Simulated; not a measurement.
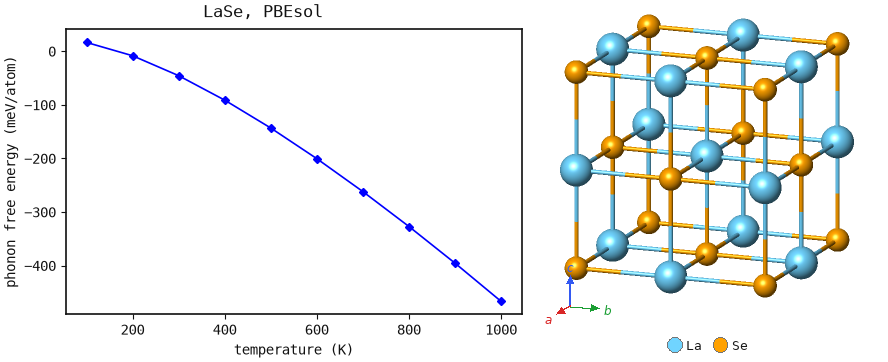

The figure shows the phonon free energy against temperature for LaSe, space group Fm-3m (No. 225) (cell built by us, not taken from a database). The conventional cell is drawn beside the plot.

The given structure:
```yaml
crystal:
  lattice:
    - [0.00000, 3.00964, 3.00964]
    - [3.00964, 0.00000, 3.00964]
    - [3.00964, 3.00964, 0.00000]
  atoms:
    - { symbol: La, position: [0.50000, 0.50000, 0.50000] }
    - { symbol: Se, position: [0.00000, 0.00000, 0.00000] }
```

How it was computed, with an electronic-structure code: plane-wave density functional theory, PAW datasets, Gaussian smearing 0.15 eV: harmonic lattice thermodynamics at fixed volume from displacements in the supercell given. Level: PBEsol, no spin polarisation.

```
            setting      value
            PAW set     soft_1
        wave cutoff     420 eV
k mesh of unit cell   10×10×10
          supercell  (2, 2, 2)
```

Question: What does the phonon free energy do across the range?

Answer: It falls from 17 meV/atom at temperature 100 K to −467 meV/atom at 1000 K.

Question: What does the calculation give for the zero point phonon energy?

Answer: 23.1 meV/atom.

Limits of the calculation: a metal or a gap under 0.1 eV, low and unstable modes depend on mesh and smearing.

Timing: a run of the PBEsol phonon calculation behind this needed 4.5 min on 4 threads of Intel Xeon at 2.5 GHz (Skylake/Cascade Lake), with a peak memory of 2.2 GiB. Launch command: `dft run input.yaml --threads 4 --pin off --max-ram 8192MiB --backend cpu --events-out ev --progress --plain --runs-dir out`. The host was shared, so the time is rough. The program was a development build.
